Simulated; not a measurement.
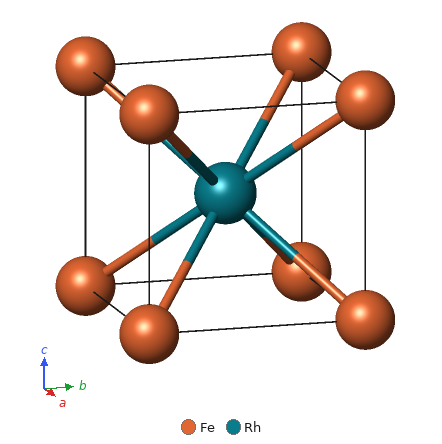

This ball-and-stick model is shown slightly off an axis. The conventional unit cell is drawn as a box. Cell: a = 2.79 Å, b = 2.79 Å, c = 2.79 Å, α = 90.00°, β = 90.00°, γ = 90.00°.

The structure is a generated cell, made by putting these elements into a known structure type (the compound may or may not exist in this form); no relaxation was done. A calculation with the program used it as input.

### What structure is drawn here?

Chemical formula FeRh. It belongs to space group Pm-3m (No. 221) and has a primitive cubic lattice. The structure is of the kind named caesium chloride (CsCl, B2) type. Content of the cell: 1 Fe, 1 Rh (Z = 1). Fe bonds to eight Rh in a cubic arrangement at about 2.4 Å. Around each Rh lie eight Fe in a cubic arrangement at about 2.4 Å. Some metal-metal contacts may not be counted. The bonds build a three-dimensional framework.

Computational set-up: DFT, PAW plane waves, r2SCAN+U, plane waves up to 500 eV, Brillouin-zone sampling on an 8×8×8 mesh, Fermi-Dirac smearing of 0.1 eV, U_eff = 6.79 eV on Fe d, U_eff = 1.93 eV on Rh d, collinear spins.

### Which atoms carry magnetic moments in this run, and how do they order?

The state reached is ferromagnetic. Sizes: Fe 3.5 μB and Rh 0.7 μB; net moment 4.2 μB in the run's cell of 2 atoms.

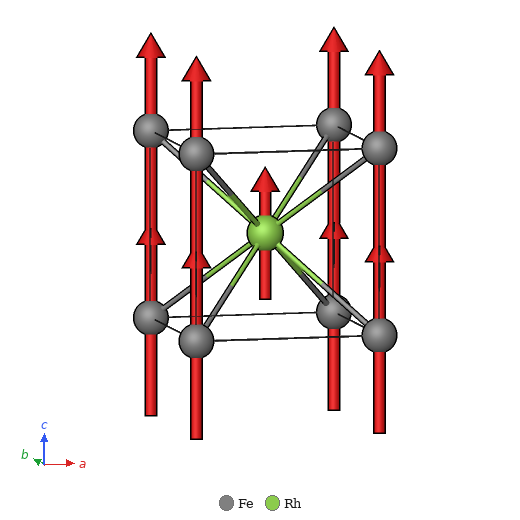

Site moments above 0.25 μB as arrows, small induced ones on non-metal atoms left out (red along the largest or up, blue against, purple across). The run's cell of 2 atoms is drawn.

### What does the calculation say: metal or gapped?

No gap: in this calculation bands cross the Fermi level.

### What does a Bader analysis give?

Fe +0.83 e; Rh -0.83 e.

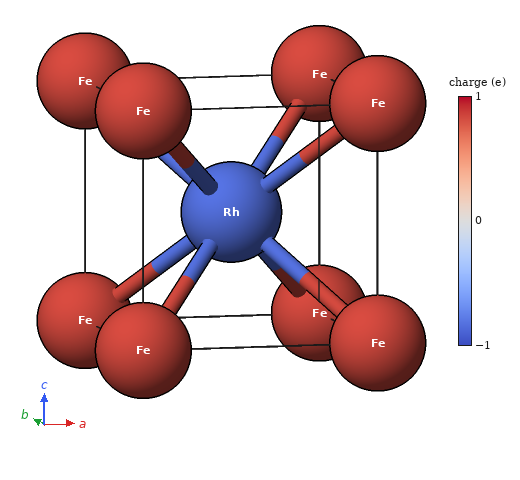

The atoms coloured by those charges. The run's cell of 2 atoms is drawn.

### Is this an equilibrium geometry for the method given?

No. All forces vanish to within 0.01 eV/Å. The pressure is 92.0 GPa, so the cell would expand.

The run behind this (2 atoms in its input) took 2.6 min of wall time on one thread (processor not recorded). The program was a development build.
